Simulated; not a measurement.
**Run report: HfPbS3, band-structure calculation**

HfPbS3 (P6₃/mmc, 10 atoms in the cell), computed with DFT PBE, scalar-relativistic, plane waves, PAW, no spin polarisation.

The structure was made by a generator, so it may or may not be a known phase.

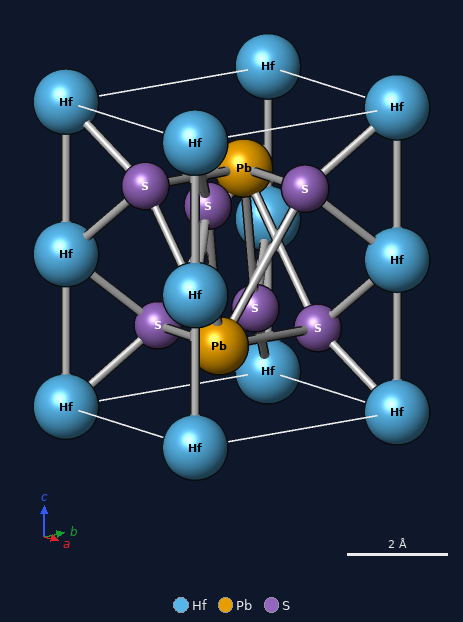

The input geometry (ball-and-stick view of the cell of the calculation, seen slightly off an axis). An atom can appear more than once, as a periodic image.

### Summary

| quantity | value |
| --- | --- |
| outcome | converged |
| space group (tolerance 0.01 Å) | P6₃/mmc (194) |
| electrons treated | 116 |
| free energy | −60677.0623 eV |
| Fermi energy | 8.883 eV |
| gap on the k-point mesh | 0.09 eV |
| gap on the band path | 0.09 eV |
| pressure | 0.01 GPa |
| largest force (length of the vector) | 0.001 eV/Å |
| hardware | 1 thread of Intel Xeon (Granite Rapids), 128 GiB of memory available, shared host |
| wall time | 2.2 min |
| peak memory | 1.5 GiB |

### Notes

Spin–orbit coupling is left out, which matters for Hf and Pb.

### Input file
```yaml
crystal:
  lattice:
    - [6.724519708, 0.0, 0.0]
    - [-3.362259854, 5.8236048954, 0.0]
    - [0.0, 0.0, 6.1961059625]
  atoms:
    - { symbol: Hf, position: [0.0, 0.0, 0.0] }
    - { symbol: Hf, position: [0.0, 0.0, 0.5] }
    - { symbol: Pb, position: [0.3333333333, 0.6666666667, 0.75] }
    - { symbol: Pb, position: [0.6666666667, 0.3333333333, 0.25] }
    - { symbol: S, position: [0.8274847457, 0.6549694914, 0.75] }
    - { symbol: S, position: [0.3450305086, 0.1725152543, 0.75] }
    - { symbol: S, position: [0.8274847457, 0.1725152543, 0.75] }
    - { symbol: S, position: [0.1725152543, 0.3450305086, 0.25] }
    - { symbol: S, position: [0.6549694914, 0.8274847457, 0.25] }
    - { symbol: S, position: [0.1725152543, 0.8274847457, 0.25] }
basis:
  ecutwfc: 420
kpoints:
  mp_grid: { grid: [6, 6, 6] }
  band_path:
    path:
      - [[0.0, 0.0, 0.0], [0.5, 0.0, 0.0], [0.33333333, 0.33333333, 0.0], [0.0, 0.0, 0.0], [0.0, 0.0, 0.5], [0.5, 0.0, 0.5], [0.33333333, 0.33333333, 0.5], [0.0, 0.0, 0.5]]
      - [[0.5, 0.0, 0.5], [0.5, 0.0, 0.0]]
      - [[0.33333333, 0.33333333, 0.5], [0.33333333, 0.33333333, 0.0]]
    npoints: 14
hamiltonian:
  xc: pbe
scf:
  occupations: { method: gaussian, width: 0.01 }
  n_extra_bands: 25
output:
  forces: true
  stress: true
  eigenvalues: true
  populations: true
  dos: { projected: true, de: 0.02, nscf_kmesh: { grid: [8, 8, 8] } }
  bader: true
  write_density: true
  write_potential: true
  elf: true
  volumetric_format: npy
```

Launch command:
```bash
dft run input.yaml --threads 1 --pin off --max-ram 2560MiB --backend cpu --events-out ev --progress --plain --runs-dir out
```

### What the program printed
```
scf.n_extra_bands = 25 over 58 filled bands (N_el = 116.0): the run solves 83 bands
Engine: dft, x86_64-unknown-linux-gnu
Pseudopotentials: kind: paw
Pseudopotential: Hf, paw, valence charge 26, recommended cutoff 420 eV (normal), Hf.paw
Pseudopotential: Pb, paw, valence charge 14, recommended cutoff 420 eV (normal), Pb.paw
Pseudopotential: S, paw, valence charge 6, recommended cutoff 420 eV (normal), S.paw
Functional definition: PBE
  parameter kappa = 0.804
  parameter beta = 0.06672455060314922
  exchange = pbe_x(kappa = kappa, mu = beta*pi^2/3)
  correlation = pbe_c(beta = beta)
Crystal: 10 atoms, lattice volume = 242.645 Å³
Basis set: ecut = 420 eV, 4749 PW (Γ), exchange–correlation on 90×90×90 points (8 copies of the dense FFT grid, shifted against one another)
Bands: 83, of which v1, the nominal top of the filled ones, is band 58 counted from 1 (57 counted from 0)
Symmetry: 24 space group operations
Space group: P63/mmc (ITA 194), of the structure as read, at distance tolerance 6.2e-5 Å
k-points: 28 of 216
Non-local potential: Hf, projectors of the file, l = 0: 3, l = 1: 2, l = 2: 2, l = 3: 3
Non-local potential: Pb, projectors of the file, l = 0: 2, l = 1: 2, l = 2: 2, l = 3: 2
Non-local potential: S, projectors of the file, l = 0: 2, l = 1: 2, l = 2: 2
PAW form: soft (Blöchl's): semilocal exchange-correlation on the pseudo side does not see the compensation charge
PAW one-centre angular grid: Hf, 590 points (default); XC on 64 Gauss nodes
PAW one-centre angular grid: Pb, 590 points (default); XC on 64 Gauss nodes
PAW one-centre angular grid: S, 110 points (default); XC on 64 Gauss nodes
Initial density: superposition of atomic densities (neutral atoms: chi_scale 0, normalization atom), corrected by the library's trained network
Initial wavefunctions: pseudopotential atomic-orbital guess
Functional: x = pbe(κ = 0.804, μ = 0.2195149727645171), c = pbe(β = 0.06672455060314922)
SCF iter   1: F=—  HF=-60677.070717 eV  |F-HF|=—  |Δ(HF+E_count)|=         —  Δρ=3.19e-3  dr2=3.55e-2  ethr=1.77e-3  ⟨swp⟩=6.0  Hψ=9098  notcnv=0  defer=182
preconditioner: auto → Resta (q_TF=auto, 2.413 Å⁻¹)  ε∞=3.7  [insulator: Δε(μ)=0.142 eV  Ē_g=14.519 eV  σ=0.010 eV  W_gap=1.00  n_scr=70 (ndim 8)  ℏωp=23.8 eV  f_vac=0.008  D(μ)=0.00/eV (n_scr^D=0)  ε∞_Penn≈3.7]
SCF iter   2: F=—  HF=-60677.064717 eV  |F-HF|=—  |Δ(HF+E_count)|=   6.00e-3  Δρ=1.65e-3  dr2=1.06e-2  ethr=3.06e-5  ⟨swp⟩=2.1  Hψ=3502  notcnv=0  defer=511
SCF iter   3: F=—  HF=-60677.062546 eV  |F-HF|=—  |Δ(HF+E_count)|=   2.17e-3  Δρ=2.44e-4  dr2=3.02e-4  ethr=9.14e-6  ⟨swp⟩=2.9  Hψ=2988  notcnv=0  defer=527
SCF iter   4: F=—  HF=-60677.062536 eV  |F-HF|=—  |Δ(HF+E_count)|=   9.85e-6  Δρ=1.25e-4  dr2=3.43e-5  ethr=2.60e-7  ⟨swp⟩=2.1  Hψ=3421  notcnv=0  defer=527
SCF iter   5: F=—  HF=-60677.062368 eV  |F-HF|=—  |Δ(HF+E_count)|=   1.67e-4  Δρ=3.96e-5  dr2=3.63e-6  ethr=2.95e-8  ⟨swp⟩=2.4  Hψ=3400  notcnv=0  defer=527
SCF iter   6: F=—  HF=-60677.062317 eV  |F-HF|=—  |Δ(HF+E_count)|=   5.17e-5  Δρ=1.65e-5  dr2=5.96e-7  ethr=3.13e-9  ⟨swp⟩=2.1  Hψ=3393  notcnv=0  defer=527
SCF iter   7: F=-60677.062317 eV  HF=-60677.062317 eV  |F-HF|=1.08e-8  |Δ(HF+E_count)|=   2.74e-7  Δρ=2.63e-6  dr2=2.22e-8  ethr=8.62e-11  ⟨swp⟩=16.6  Hψ=18934  notcnv=0
SCF 1 converged in 7 iterations: F = -60677.062317 eV  dr2 = 2.22e-8
  greatest PAW one-centre occupation: 0.999 electrons in one spin orbital (limit 2), on the Hf atom at site 1 (counted from 0), in its partial waves of l = 0
NSCF: frozen V_eff on 129 k-points
NSCF: frozen V_eff on 50 k-points
SCF converged after 7 iterations
Free energy (F): -60677.062317 eV
Harris-Foulkes:  -60677.062317 eV  (|F-HF|=1.08e-8)
Internal energy: -60677.062317 eV  (E = F + TS)
E sigma→0 (E₀):  -60677.062317 eV
Fermi energy:    8.883353 eV
--- Per-component energies (eV) ---
  E_band       = -550.097160
  E_kinetic    = 2051.210500
  E_local      = -19495.285842  (includes V_loc(G=0)·N_el)
  E_nonlocal   = -1616.162940
  E_hartree    = 8835.083739
  E_xc         = -1623.147899
  E_vxc        = -1319.598466  (∫ρ·V_xc dr)
  E_paw        = -38261.254339  (= ΣΔE_a)
  E_vpaw       = 2159.566294  (= ΣTr[D̂ρ^β])
  E_aug_tail   = 0.000103  (compensation charges beyond the density's cutoff)
  E_ewald      = -10567.505640
  E_smearing   = -0.000000  (= −TS)
  E_closure    = -0.000000  (closes the sum)
  Σ components = -60677.062317   (vs F -60677.062317, Δ=0.00e0)
--- Forces (eV/Å), atoms counted from 1 ---
  atom   1  Hf     0.00000000    -0.00000000     0.00000000
  atom   2  Hf     0.00000000     0.00000000     0.00000000
  atom   3  Pb     0.00000000    -0.00000000     0.00000000
  atom   4  Pb     0.00000000     0.00000000     0.00000000
  atom   5  S      0.00000000    -0.00086227     0.00000000
  atom   6  S      0.00074674     0.00043113     0.00000000
  atom   7  S     -0.00074674     0.00043113     0.00000000
  atom   8  S      0.00000000     0.00086227     0.00000000
  atom   9  S     -0.00074674    -0.00043113     0.00000000
  atom  10  S      0.00074674    -0.00043113     0.00000000
  max |Σ_I F_I| component: 2.30e-17 eV/Å
--- Stress (GPa, compression-positive) ---
        0.009775       0.000000       0.000000
        0.000000       0.009775       0.000000
        0.000000       0.000000       0.008383
  P = ⅓ Tr σ = 0.0093 GPa (0.093 kbar)
--- Band table (eV; the first three rows and the last of 28) ---
  k-point 0: bands = ["-53.2519", "-53.2237", "-22.2196", "-21.9768", "-21.9768", "-21.8957", "-21.8957", "-21.6467", "-8.9279", "-8.9193", "-8.9078", "-8.9078", "-8.9021", "-8.9021", "-8.8440", "-8.8440", "-8.8428", "-8.8428", "-4.3827", "-3.3503", "-3.3131", "-3.3131", "-3.2012", "-3.1881", "-3.1839", "-3.1817", "-3.1817", "-3.1807", "-3.1618", "-3.1618", "-3.1415", "-3.1408", "-3.1408", "-2.8432", "-2.8432", "-2.8345", "-2.4598", "-2.4598", "0.6584", "0.8470", "3.7132", "3.8047", "4.2047", "4.2047", "5.4083", "5.6322", "5.6322", "6.1410", "6.1410", "6.5388", "6.5388", "7.1688", "7.1688", "7.3898", "8.0176", "8.4916", "8.4916", "8.8363", "8.9304", "10.0372", "10.7009", "10.7009", "10.8616", "11.4110", "11.4110", "12.4799", "12.4799", "12.7554", "12.7554", "13.7319", "13.7319", "14.7861", "15.1028", "15.7831", "15.8834", "15.8834", "15.9680", "15.9680", "16.4214", "16.4214", "16.9049", "17.3101", "17.3101"]
  k-point 1: bands = ["-53.2500", "-53.2256", "-22.1829", "-21.9714", "-21.9714", "-21.9012", "-21.9012", "-21.6870", "-8.9270", "-8.9196", "-8.9076", "-8.9076", "-8.9027", "-8.9027", "-8.8438", "-8.8438", "-8.8428", "-8.8428", "-4.3050", "-3.3773", "-3.3071", "-3.3071", "-3.1994", "-3.1875", "-3.1837", "-3.1809", "-3.1797", "-3.1797", "-3.1773", "-3.1773", "-3.1502", "-3.1502", "-3.1447", "-2.9163", "-2.8025", "-2.8025", "-2.4774", "-2.4774", "0.6502", "0.8484", "3.7149", "4.0985", "4.2573", "4.2573", "5.1886", "5.3388", "5.3388", "6.3179", "6.3179", "6.3529", "6.3529", "7.3093", "7.4961", "7.4961", "8.0645", "8.5072", "8.5072", "8.7715", "9.2565", "10.2782", "10.4933", "10.7542", "10.7542", "11.3825", "11.3825", "12.3794", "12.3794", "12.7353", "12.7353", "13.9356", "13.9922", "13.9922", "15.2517", "15.2517", "15.3403", "15.6294", "15.6294", "15.7143", "16.6207", "16.6207", "16.9778", "17.2841", "17.2841"]
  k-point 2: bands = ["-53.2449", "-53.2308", "-22.0816", "-21.9567", "-21.9567", "-21.9162", "-21.9162", "-21.7954", "-8.9249", "-8.9206", "-8.9070", "-8.9070", "-8.9042", "-8.9042", "-8.8434", "-8.8434", "-8.8428", "-8.8428", "-4.0882", "-3.5079", "-3.2890", "-3.2890", "-3.2188", "-3.2188", "-3.1942", "-3.1859", "-3.1831", "-3.1815", "-3.1743", "-3.1743", "-3.1587", "-3.1587", "-3.1500", "-3.0668", "-2.7116", "-2.7116", "-2.5296", "-2.5296", "0.6718", "0.8232", "3.8131", "4.4028", "4.4028", "4.5496", "4.9384", "4.9384", "5.0172", "6.2020", "6.2020", "6.3616", "6.3616", "6.8669", "8.0308", "8.0308", "8.1975", "8.5623", "8.5623", "8.6033", "10.0799", "10.1945", "10.5993", "10.8802", "10.8802", "11.2086", "11.2086", "12.3913", "12.3913", "12.5887", "12.6672", "12.6672", "14.4958", "14.4958", "14.6451", "14.6966", "14.6966", "15.0105", "15.0105", "15.8049", "15.8049", "16.0598", "17.3832", "17.5002", "17.8004"]
  k-point 27: bands = ["-53.2378", "-53.2378", "-21.9402", "-21.9402", "-21.9365", "-21.9365", "-21.9365", "-21.9365", "-8.9212", "-8.9212", "-8.9057", "-8.9057", "-8.9056", "-8.9056", "-8.8419", "-8.8419", "-8.8419", "-8.8419", "-3.4159", "-3.4159", "-3.3621", "-3.3621", "-3.2659", "-3.2659", "-3.1849", "-3.1849", "-3.1823", "-3.1823", "-3.1668", "-3.1668", "-3.1668", "-3.1668", "-3.0521", "-3.0521", "-2.9940", "-2.9940", "-2.6811", "-2.6811", "0.3480", "0.3480", "5.0335", "5.0335", "5.3980", "5.3980", "5.4677", "5.4677", "5.9973", "5.9973", "6.0470", "6.0470", "6.6809", "6.6809", "7.1561", "7.1561", "7.5399", "7.5399", "7.7554", "7.7554", "9.9642", "9.9642", "10.7555", "10.7555", "10.8415", "10.8415", "11.5317", "11.5317", "11.8693", "11.8693", "12.0682", "12.0682", "14.0530", "14.0530", "14.5661", "14.5661", "16.2713", "16.2713", "16.3125", "16.3125", "16.8054", "16.8054", "17.9821", "17.9821", "18.3109"]
--- Löwdin populations: 10 sites ---
  site symbol       q [e]
     0     Hf     25.3348
     1     Hf     25.3348
     2     Pb     13.1869
     3     Pb     13.1869
     4      S      6.4251
     5      S      6.4251
     6      S      6.4251
     7      S      6.4251
     8      S      6.4251
     9      S      6.4251
  spilling = 0.003502 (of n_electrons = 116.000000)
--- Bader charges: 10 sites ---
  site symbol  charge [e]  shift [e]
     0     Hf      2.0671     0.0006
     1     Hf      2.0671     0.0006
     2     Pb      1.2101     0.0000
     3     Pb      1.2101     0.0000
     4      S     -1.0924     0.0002
     5      S     -1.0924     0.0002
     6      S     -1.0924     0.0002
     7      S     -1.0924     0.0002
     8      S     -1.0924     0.0002
     9      S     -1.0924     0.0002
  estimated error of the sums over rays = 6.2e-4 e
```

### File bader_charges.tsv
```
# site	symbol	x_ang	y_ang	z_ang	partial_charge_e	electrons	volume_ang3	relative_density_drop	shared_charge_e	partial_wave_shift_e
# quadrature_error_electrons = 6.2e-4
0	Hf	0.0000	0.0000	0.0000	2.06708	69.93292	12.32	-	2.06708	0.00059
1	Hf	0.0000	0.0000	3.0981	2.06708	69.93292	12.32	-	2.06708	0.00059
2	Pb	0.0000	3.8824	4.6471	1.21011	80.78989	27.56	-	1.21011	0.00000
3	Pb	3.3623	1.9412	1.5490	1.21008	80.78992	27.56	-	1.21008	0.00000
4	S	3.3623	3.8143	4.6471	-1.09240	17.09240	27.15	-	-1.09240	0.00020
5	S	1.7401	1.0047	4.6471	-1.09241	17.09241	27.15	-	-1.09241	0.00020
6	S	4.9844	1.0047	4.6471	-1.09238	17.09238	27.15	-	-1.09238	0.00020
7	S	0.0000	2.0093	1.5490	-1.09237	17.09237	27.15	-	-1.09237	0.00020
8	S	1.6221	4.8189	1.5490	-1.09238	17.09238	27.15	-	-1.09238	0.00020
9	S	-1.6221	4.8189	1.5490	-1.09242	17.09242	27.15	-	-1.09242	0.00020
```

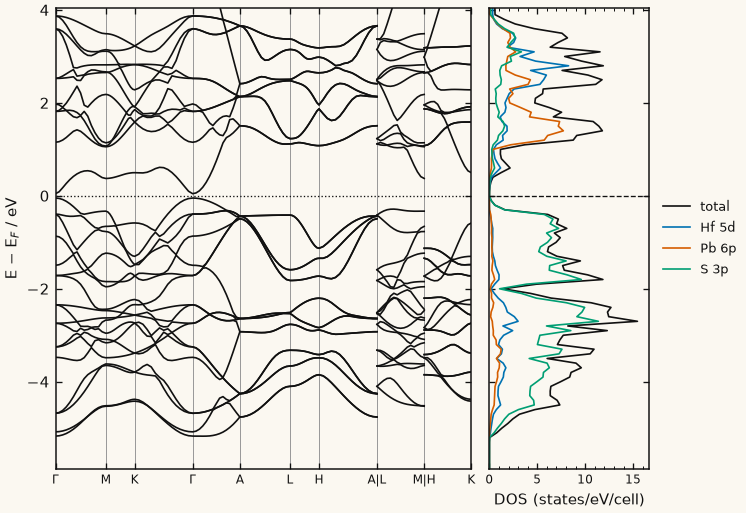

Band structure along Γ–M–K–Γ–A–L–H–A|L–M|H–K and density of states (projected on Löwdin-orthogonalised atomic shells), with energies from the Fermi level. There is a gap of 0.09 eV on this path, direct, at Γ.

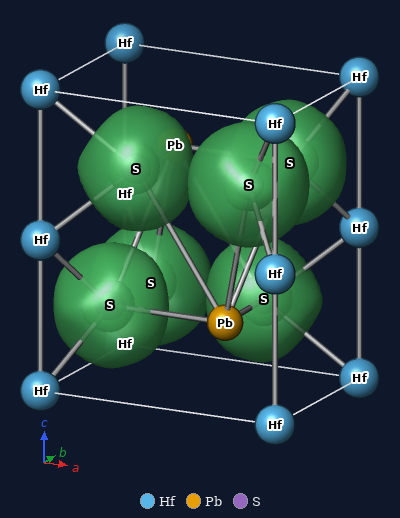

Isosurface of the ELF at 0.7 (green), seen slightly off an axis. Only the valence region is drawn (cores and ρ < 0.01 e/Å³ removed). Sticks mark near contacts. The outline is the cell set on symmetry axes. Values along the shortest contacts: Hf–S (2.54 Å): the ELF is about 0.40 at the midpoint. Hf–Hf (3.10 Å): the ELF is about 0.15 at the midpoint. In a PAW calculation such maps are meaningful between the atoms, not at the nuclei.

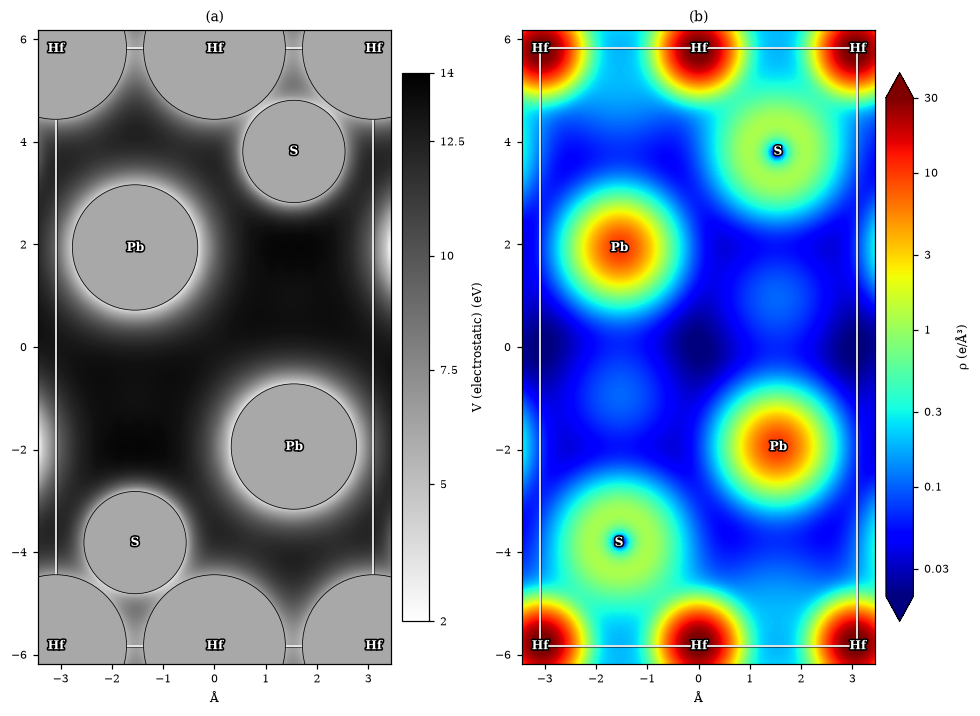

(a) electrostatic potential energy of an electron; (b) valence pseudo-density on the (110) plane of the conventional cell. Grey discs, where drawn, cover atomic cores. The section cuts through Hf, Pb and S sites. Hf–S (2.54 Å): the density is about 0.47 e/Å³ at the midpoint. Hf–Hf (3.10 Å): the density is about 0.19 e/Å³ at the midpoint. Pb–S (3.62 Å): ρ is about 0.06 e/Å³ halfway. Away from the nuclei the density in this plane falls to 0.02 e/Å³ at its lowest. Outside the cores the potential energy rises away from the atoms and is highest about 1.9 Å from the nearest atoms; outside the discs it spans about 11 eV, and its zero is arbitrary.
